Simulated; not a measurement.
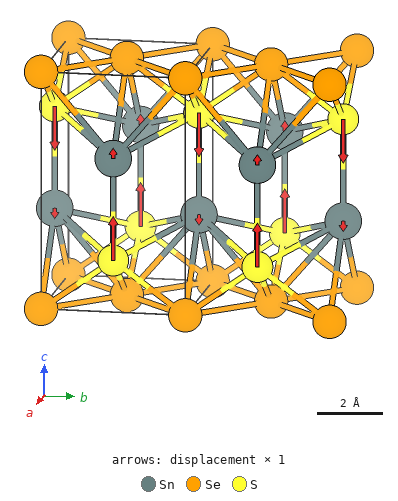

A relaxation of solid SnSeS (built on the LiBeP-129 type type). The starting structure is drawn; red arrows show the displacements (the part carried along by the change of the cell is left out), at their true length.

A ball-and-stick model of the cell of the calculation, repeated 1 × 2 × 1 with one cell outlined, seen slightly off an axis.

Method: DFT, PBEsol, plane waves, PAW. Settings: plane-wave cutoff 420 eV; k-point mesh 6 × 6 × 4; occupations fermi dirac; smearing width 0.03 eV; no spin polarisation; cell and atoms relaxed; force threshold 0.01 eV/Å; at most 120 steps.

Q: Atoms of which element are displaced furthest, and by how much?

A: Sulfur: up to 1.43 Å, against 0.35 Å for tin.

Q: What did the optimiser do to the structure, and how much energy did it gain?

A: The largest moves relative to the cell, 1.43 Å, are those of S atoms. By element the largest moves are S 1.43 Å, Sn 0.35 Å. Se stays in place. The drawn cell changes as follows: a = b 4.544 → 3.860 Å (−15.0 %), c 7.549 → 8.787 Å (+16.4 %); the volume changes by −16.0 %. Among the contacts that change: S–Se 2.803 → 3.855 Å, S–Sn 3.371 → 2.793 Å, S–Sn 3.246 → 2.705 Å, Se–Se 3.213 → 2.729 Å. The space group stays P4/nmm (No. 129). After 10 accepted moves (13 points after the start) the energy has fallen by 5.030 eV per cell of the calculation. The largest force component goes from 1.7 to 0.0047 eV/Å. Pressure: −6.79 GPa at the start and −0.04 GPa at the end. The line search rejected the trial step at point 7 of the run, counted from 0. At 2 points the geometry stayed and the basis and grid were re-selected for the new cell (energy shift of 2.4 meV per cell of the calculation at most each time). The run took 4.8 min on 2 threads of Intel(R) Xeon(R) Processor @ 2.50GHz (Skylake/Cascade Lake), with other jobs on the host, peak memory 0.57 GiB.
